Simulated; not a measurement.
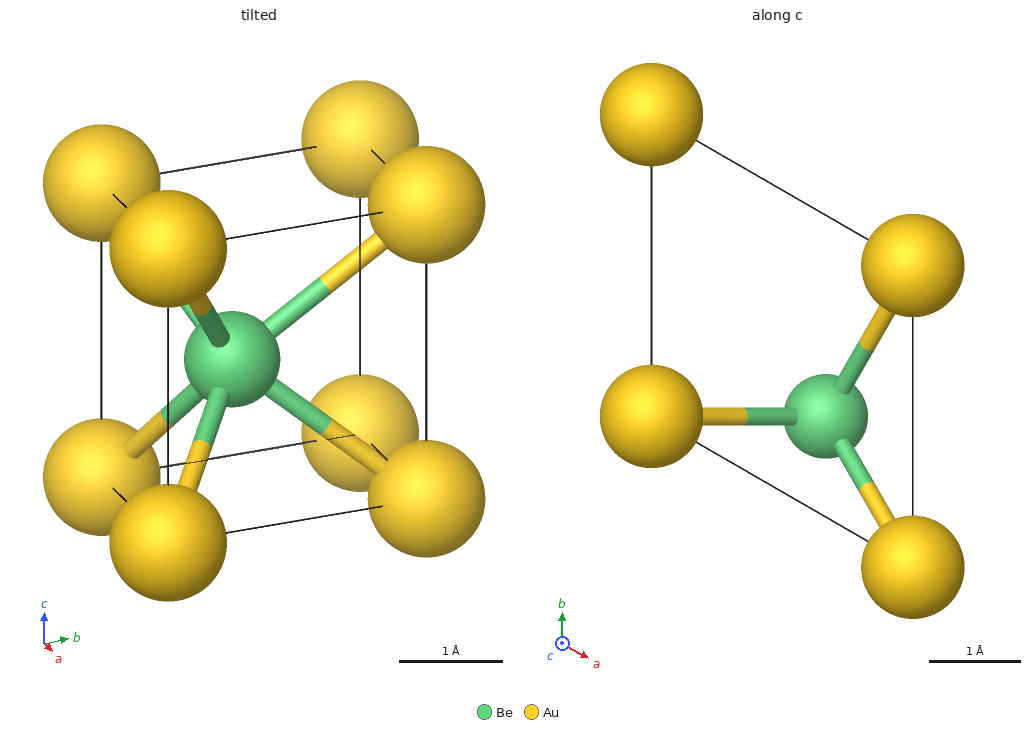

Ball-and-stick drawing of the structure, looking slightly off an axis and along the c axis. The wireframe shows the conventional unit cell. Cell: a = 3.35 Å, b = 3.35 Å, c = 2.92 Å, α = 90.00°, β = 90.00°, γ = 120.00°.

The model was built from a structure type filled with these elements by a generator (whether the compound takes this form wasn't checked). Earlier steps of the study may have refined or changed the cell and positions. It went into a calculation with the program.

Question: What can be read from this drawing?

Answer: The material is BeAu. The structure has P-6m2 (No. 187) symmetry and a primitive hexagonal lattice. Among the common structure types it is tungsten carbide (WC) type. Cell content 1 Be, 1 Au; Z = 1. Each Be atom has six Au in a distorted trigonal prismatic arrangement at about 2.4 Å around it. The coordination shell of Au holds six Be in a distorted trigonal prismatic arrangement at about 2.4 Å. Some metal-metal contacts may not be counted. The bonds build a three-dimensional framework.

The numbers come from DFT PBE, scalar-relativistic, plane waves, PAW, using plane-wave cutoff 420 eV, an 18×18×18 mesh of k-points, Gaussian smearing of 0.1 eV, no spin polarisation.

Question: Classify it as metallic or gapped, with the value.

Answer: No gap: in this calculation bands cross the Fermi level.

Question: What net charge does each kind of atom have (Bader)?

Answer: Be +1.49 e; Au -1.49 e.

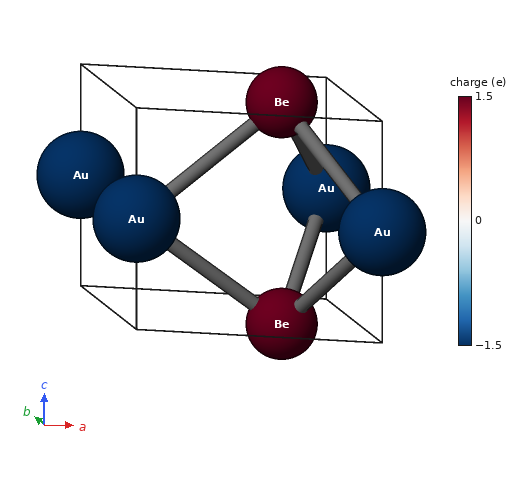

The atoms coloured by those charges. The run's cell of 2 atoms is drawn, so axes and origin can differ from the first picture.

Question: Is this an equilibrium geometry for the method given?

Answer: Yes. All forces vanish to within 0.01 eV/Å. The pressure is 0.0 GPa, close to zero.

The PBE single point behind this (2 atoms in its input) needed 41 s on one thread of Arm Neoverse V2, with a peak memory of 0.45 GiB. Launch command: `dft run input.yaml --threads 1 --pin off --max-ram 2560MiB --backend cpu --events-out ev --progress --plain --runs-dir out`. The host was shared, so the time is rough. The program was a development build.
